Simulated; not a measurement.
Consider Zn.

```
CELL_PARAMETERS angstrom
5.68676 0.00000 0.00000
0.00000 5.68676 0.00000
0.00000 0.00000 5.68676
ATOMIC_POSITIONS crystal
Zn 0.75000 0.25000 0.25000
Zn 0.25000 0.75000 0.25000
Zn 0.25000 0.25000 0.75000
Zn 0.75000 0.75000 0.75000
Zn 0.50000 0.00000 0.00000
Zn 0.00000 0.50000 0.00000
Zn 0.00000 0.00000 0.50000
Zn 0.50000 0.50000 0.50000
```

Space group Fd-3m; set up as Zn, diamond; a generated structure, not necessarily the stable one.

Computed with DFT, r2SCAN, plane waves (500 eV) with PAW, fully relativistic with spin-orbit coupling.

### What can the converged valence pseudo-density and electron localisation function tell about the bonding?

Zn–Zn (2.46 Å): ρ is about 0.31 e/Å³ halfway; the ELF is about 0.35 at the midpoint.

### Metal or insulator at this level of theory?

It has no gap at the Fermi level in this calculation.

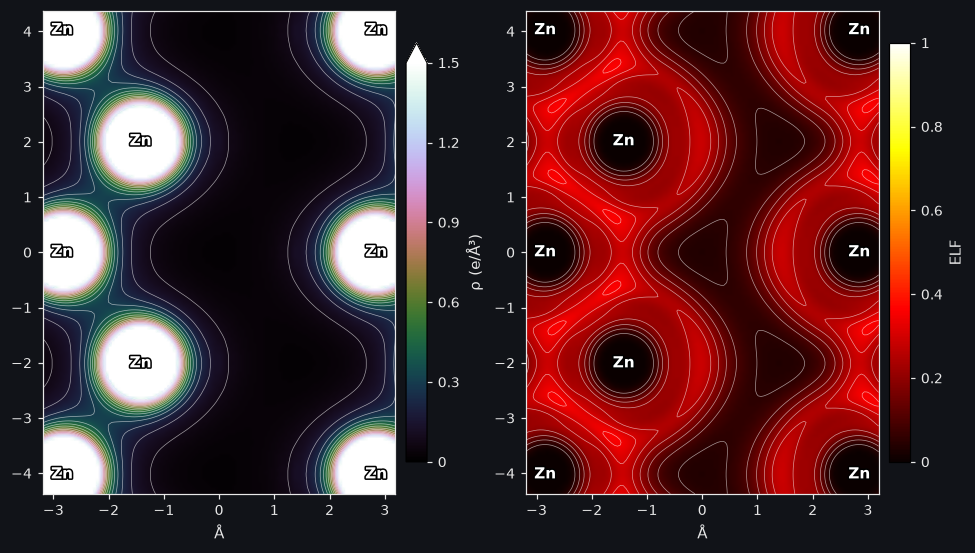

Computed valence pseudo-density and electron localisation function on the (101) plane of the conventional cell, in this order. 

The run behind this (2 atoms in its input) took 42 s of wall time on one thread of Intel Xeon Platinum 8259CL (Skylake/Cascade Lake). The command was `dft run input.yaml --threads 1 --pin off --max-ram 3584MiB --backend cpu --events-out ev --progress --plain --runs-dir out`. The host was shared, and the program was a development build.
